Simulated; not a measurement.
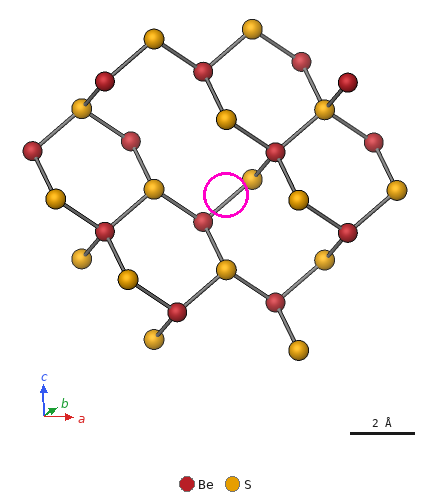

Perfect BeS. Style: ball-and-stick. Shown: the atoms within 6.0 Å of one point, in a slice 3.4 Å thick across the line of sight, from a free direction.

Computed with DFT, PBEsol, PAW, plane waves. Set-up: plane-wave cutoff 420 eV; k-point mesh 1 × 1 × 1; mesh shifted by (0.25, 0.25, 0.25); no spin polarisation. Fermi-Dirac smearing of 0.01 eV. A uniform background neutralises the charged cell. The axes drawn are those of the host's conventional cell.

An extra gold atom is put between the host's atoms (an interstitial) at the ringed place, in charge state +1. The supercell has 64 sites, and the atoms are relaxed at the host's cell.

Question: How do the neighbours respond?

Answer: The Au atom starts with 4 Be at 2.09 to 2.10 Å, 6 S at 2.42 Å around its place and ends with 1 Be at 2.09 Å, 2 S at 2.23 Å. Of the host's atoms, a beryllium atom moves furthest from its site, by 0.81 Å. The Au atom itself moves about 1.68 Å from where it was put, the exact value depending on how a shift of the host is counted.

The relaxed defect, seen from the same direction:

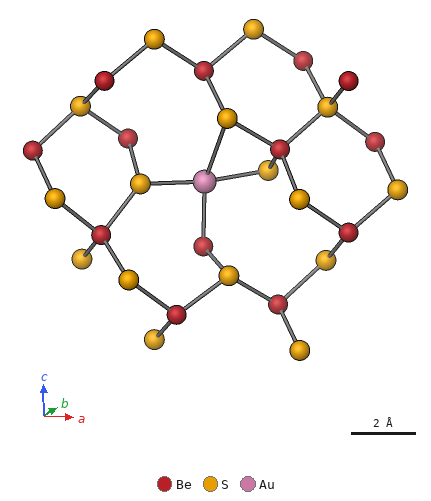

Limits of the set-up: the cell is charged, on a uniform background, and energies carry no finite-size correction.

Run time: the PBEsol relaxation behind this (65 atoms in its input) needed 14 s on one NVIDIA GB300 GPU, with 8 threads of Arm Neoverse V2. The command was `dft run in.yaml --threads 8 --pin off --max-ram 118750MiB --runs-dir r --events-out ev --progress --plain --backend cuda --devices 0,`. The machine was shared, so the time is rough. The program was a development build.
